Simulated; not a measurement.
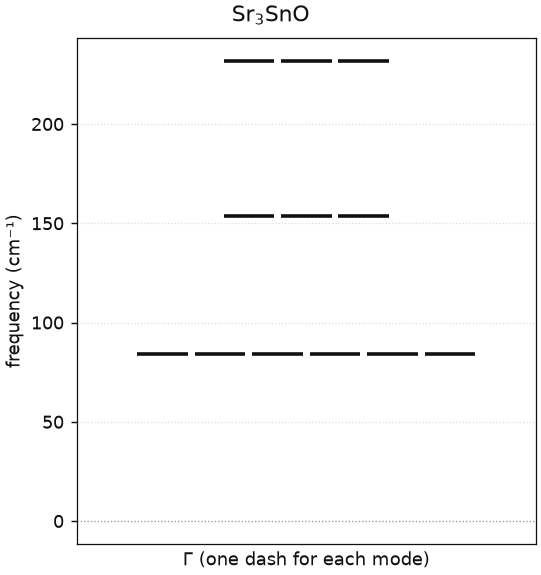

The figure shows the zone-centre optical phonon frequencies (the three acoustic modes are left out) for Sr₃SnO, space group Pm-3m (No. 221) (cell built by us, not taken from a database).

Starting cell:
```
CELL_PARAMETERS angstrom
5.17358 0.00000 0.00000
0.00000 5.17358 0.00000
0.00000 0.00000 5.17358
ATOMIC_POSITIONS crystal
Sr 0.50000 0.50000 0.00000
Sr 0.50000 0.00000 0.50000
Sr 0.00000 0.50000 0.50000
Sn 0.00000 0.00000 0.00000
O 0.50000 0.50000 0.50000
```

Calculation: harmonic phonon frequencies at the zone centre with atoms at rest in the given cell, without the long-range term of polar modes, the three translations left out, imaginary frequencies are negative; plane waves with PAW datasets, Γ-centred k mesh. Level: PBE, no spin polarisation.

- wave cutoff: 420 eV
- k mesh: 8×8×8
- occupations: Fermi–Dirac
- smearing width: 0.15 eV
- pressure: 0 GPa
- phonon method: linear response

> What do the frequencies say about stability?

No frequency is imaginary, so the structure is stable to these displacements (zone-boundary modes weren't tested here).

> What is the highest frequency?

The highest mode lies at 231.6 cm⁻¹.

Limits of the calculation: metal sensitive to the k mesh.

The computed values:

```tsv
frequency (cm⁻¹)
84.1
84.1
84.1
85.0
85.0
85.0
153.5
153.5
153.5
231.6
231.6
231.6
```

The PBE phonon run behind this took 8.7 min on one thread of Intel Xeon at 2.5 GHz (Skylake/Cascade Lake), with a peak memory of 1.7 GiB. Command: `dft run input.yaml --threads 1 --pin off --max-ram 2560MiB --backend cpu --events-out ev --progress --plain --runs-dir out`. The host was shared, so the time is rough. The program was a development build.
